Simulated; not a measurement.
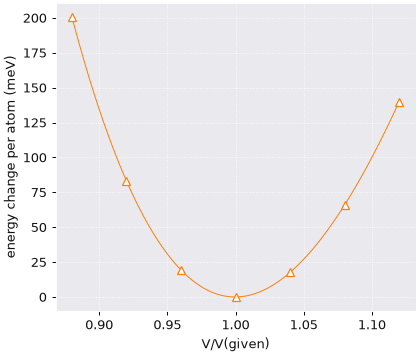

The plot gives the computed energy change per atom against V/V(given).

Method: plane-wave DFT, scalar-relativistic PAW made under PBE with cores redone for the functional, no dispersion; the given relaxed cell is scaled uniformly, energy at zero smearing counts from the unscaled cell, pressure at the given Fermi-Dirac smearing is positive in compression. Level: r2SCAN, no spin polarisation.

For which of these solids was it computed?
A. B, Fd-3m (No. 227), 8.3 Å³/atom
B. Mg, Pm-3m (No. 221), 26.8 Å³/atom
C. Ta, Fm-3m (No. 225), 18.6 Å³/atom

C, Ta: energy change per atom from 0 meV to 201 meV, V0 18.62 Å³/atom, B0 198 GPa. The others give: Mg, energy change per atom from 0.00 meV to 36.84 meV, V0 26.84 Å³/atom, B0 24.2 GPa; B, energy change per atom from 0.00 meV to 79.86 meV, V0 8.32 Å³/atom, B0 180 GPa.

Time and hardware: 21 timed runs behind this (r2SCAN equation of state) took 3 to 6.5 s of wall time each (median 4.6 s), on one thread of Intel Xeon Platinum 8259CL (Skylake/Cascade Lake). The hosts were shared, so the times are rough. The program was a development build.
